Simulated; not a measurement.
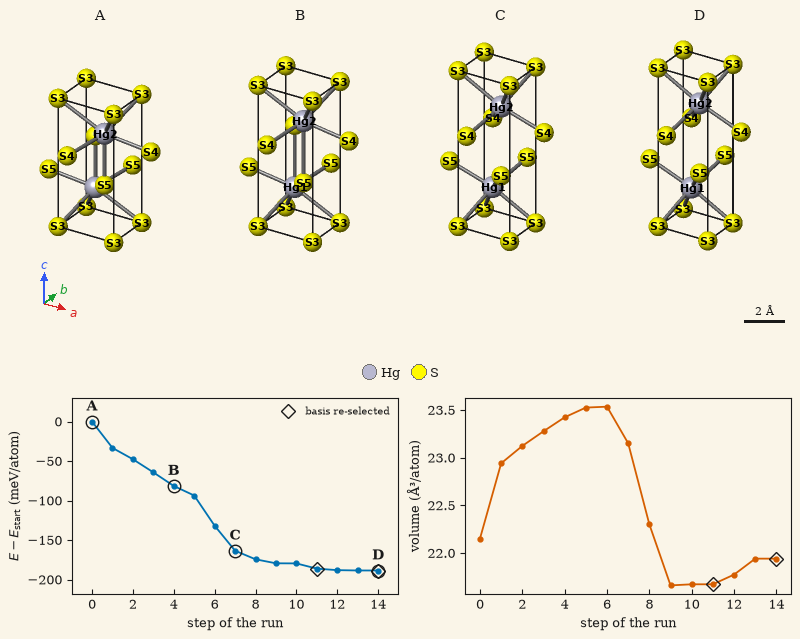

Frames of a relaxation of crystalline Hg2S3 (built on the A-type sesquioxide_164 type) (coarse preliminary run), marked on the history of the run. The picture is a ball-and-stick view of the cell of the calculation, seen slightly off an axis.

Case: A-type sesquioxide type (P-3m1, No. 164).

Method: DFT PBE, scalar-relativistic, plane waves, PAW. Set-up: plane-wave cutoff 420 eV; k-point mesh 6 × 6 × 4; occupations gaussian; smearing width 0.1 eV; no spin polarisation; cell and atoms relaxed; force threshold 0.04 eV/Å; at most 70 steps.

> What happens along the run?

The largest moves relative to the cell, 0.37 Å, are those of Hg1 and Hg2. Hg1 goes along −c. By element the largest moves are Hg 0.37 Å, S 0.04 Å. The drawn cell changes as follows: a = b 4.348 → 3.891 Å (−10.5 %), c 6.765 → 8.368 Å (+23.7 %); the volume changes by −1.0 %. Near-neighbour distances that change, for instance: Hg1–S4 2.706 → 3.683 Å, Hg1–S3 3.008 → 2.805 Å, Hg1–S5 2.618 → 2.609 Å. Near contacts open: Hg1–S4 (2.71 → 3.68 Å), Hg2–S5 (2.71 → 3.68 Å). Among the angles between lasting bonds that change: Hg1–S5–Hg1 112.3° → 96.4°, S5–Hg1–S5 112.3° → 96.4°. The space group stays P-3m1 (No. 164). After 12 accepted moves (14 points after the start) the energy has fallen by 188 meV per atom. Largest force component: 0.65 eV/Å at the start, 0.0031 eV/Å at the end. The pressure goes from 1.87 to −0.01 GPa. At 2 points the geometry stayed and the basis and grid were re-selected for the new cell (energy shift of 6.6 meV per atom at most each time). Cost: 44 s on 1 thread of Intel(R) Xeon(R) 6975P-C (Granite Rapids), with other jobs on the host, peak memory 0.45 GiB. Energy changes below include the shifts from bases selected anew. From step 0 to 4: Hg atoms move most (0.15 Å), volume +5.7 %, energy −81.5 meV per atom. From step 4 to 7: Hg atoms move most (0.15 Å), volume −1.2 %, energy −82.0 meV per atom. From step 7 to 14: S atoms move most (0.08 Å), volume −5.2 %, energy −25.0 meV per atom.

| step | E − E(0), meV/atom | largest force component, eV/Å | pressure, GPa | volume, Å³/atom | note |
| --- | --- | --- | --- | --- | --- |
| 0 | 0.00 | 0.6505 | 1.87 | 22.152 |  |
| 1 | -33.35 | 0.1479 | -0.63 | 22.942 |  |
| 2 | -47.67 | 0.2438 | -0.92 | 23.124 |  |
| 3 | -64.25 | 0.3467 | -1.23 | 23.278 |  |
| 4 | -81.48 | 0.4005 | -1.57 | 23.424 |  |
| 5 | -93.58 | 0.4120 | -1.79 | 23.526 |  |
| 6 | -131.81 | 0.3881 | -2.26 | 23.535 |  |
| 7 | -163.44 | 0.1940 | -2.58 | 23.151 |  |
| 8 | -174.30 | 0.1021 | -1.52 | 22.301 |  |
| 9 | -179.37 | 0.0423 | 0.19 | 21.661 |  |
| 10 | -179.50 | 0.0069 | -0.01 | 21.673 |  |
| 11 | -186.11 | 0.0062 | 0.53 | 21.673 | same geometry, new basis |
| 12 | -188.03 | 0.0095 | 0.29 | 21.774 |  |
| 13 | -188.44 | 0.0032 | -0.01 | 21.942 |  |
| 14 | -188.48 | 0.0031 | -0.01 | 21.942 | same geometry, new basis |
